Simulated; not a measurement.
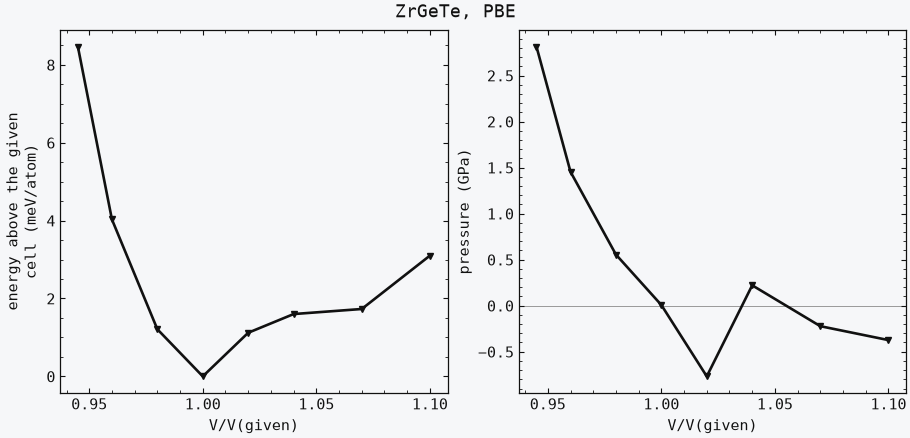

The plot gives the computed energy above the given cell and pressure against V/V(given) for ZrGeTe, space group P4/nmm (No. 129) (cell built by us, not taken from a database).

Cell as given: a = 3.814 Å, b = 3.814 Å, c = 9.337 Å, α = 90.00°, β = 90.00°, γ = 90.00°; 6 atoms.

Calculation: plane-wave density functional theory, PAW datasets, Gaussian smearing 0.05 eV: equation of state, the given cell scaled in volume with shape and atoms relaxed at each volume (as far as symmetry leaves them free). Level: PBE, no spin polarisation.

PAW set soft_2; wave cutoff 420 eV; k mesh 8×8×4; symmetry use detected.

V(given) is 22.64 Å³/atom.

Tabulate the plotted points.

```tsv
V/V(given)	energy above the given cell (meV/atom)	pressure (GPa)
0.945	8.47	2.815
0.960	4.03	1.454
0.980	1.21	0.555
1.000	0.00	0.007
1.020	1.12	-0.768
1.040	1.60	0.221
1.070	1.73	-0.223
1.100	3.10	-0.374
```

Note: no fit given, since scatter or the place of the minimum failed its tests.

Wall-clock times with 6 atoms in the input, where recorded: PBE fixed-volume relaxation (7 runs), 7.7 to 13 s each; PBE single point, 14 s. They ran on 4 threads of AMD EPYC 9R45 (Zen 5). Each time covers all that its run computed. The hosts were shared with other jobs. The program was a development build.
